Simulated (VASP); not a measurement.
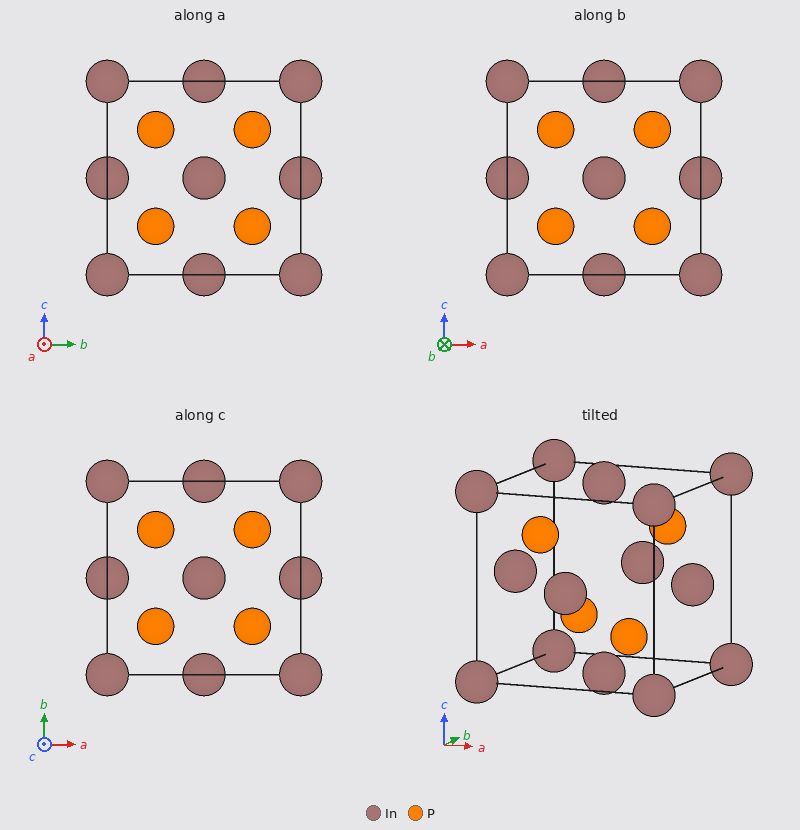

The crystal in a spheres-only representation, seen along the a axis, along the b axis, along the c axis and slightly off an axis. The wireframe shows the conventional unit cell.

Lattice parameters: a = 5.9076 Å, b = 5.9076 Å, c = 5.9076 Å, α = 90.000°, β = 90.000°, γ = 90.000°.

> Put the structure into a CIF with its space group and independent sites.

```cif
data_structure
_symmetry_space_group_name_H-M 'F -4 3 m'
_symmetry_Int_Tables_number 216
_cell_length_a 5.9076
_cell_length_b 5.9076
_cell_length_c 5.9076
_cell_angle_alpha 90.000
_cell_angle_beta 90.000
_cell_angle_gamma 90.000
_cell_volume 206.17
loop_
_atom_site_label
_atom_site_type_symbol
_atom_site_symmetry_multiplicity
_atom_site_Wyckoff_symbol
_atom_site_fract_x
_atom_site_fract_y
_atom_site_fract_z
_atom_site_occupancy
In1 In 4 a 0.0000 0.0000 0.0000 1
P1 P 4 d 0.2500 0.2500 0.7500 1
```

The initial geometry was a structure type filled with these elements by a generator (whether the compound takes this form wasn't checked). Earlier steps of the study may have refined or changed the cell and positions. An electronic-structure calculation with VASP was run on it.

Cost: a run of the r2SCAN single point behind this (2 atoms in its input) took 69 s on one MPI rank of Intel Xeon Platinum 8488C. The command was `mpirun -np 1 vasp_std`. The host was shared with other jobs.
